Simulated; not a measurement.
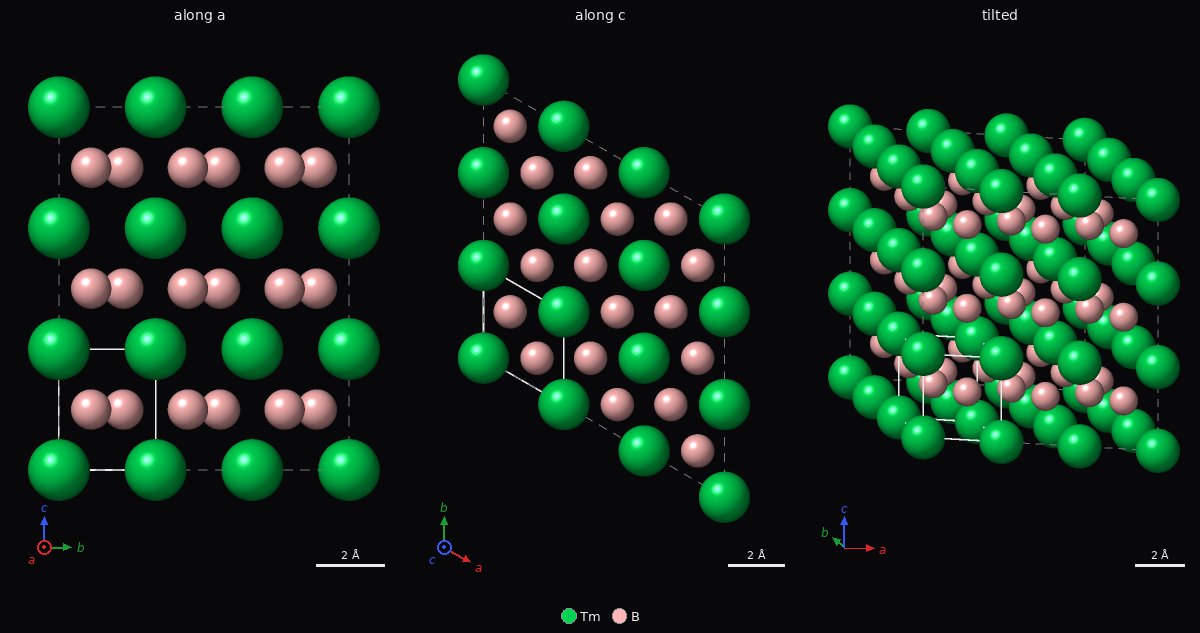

Crystal structure, spheres-only style, seen along the a axis, along the c axis and slightly off an axis. A 3×3×3 array of cells is drawn; the conventional unit cell has the solid edges.

The structure is one of TmB2. Its lattice is primitive hexagonal, its space group P6/mmm (No. 191). Type of structure: AlB₂ type. Cell content 1 Tm, 2 B; Z = 1.

It goes back to a structure type known for this compound. Earlier steps of the study, as a rule a relaxation of our own, may have changed the cell and positions, so they can lie some per cent off the listed ones. An electronic-structure calculation with the program was run on it.

Time and hardware: the LDA+U single point behind this (3 atoms in its input) took 2.6 s of wall time on 4 threads of Arm Neoverse V1, with a peak memory of 0.39 GiB. The host was shared with other jobs. The program was a development build.
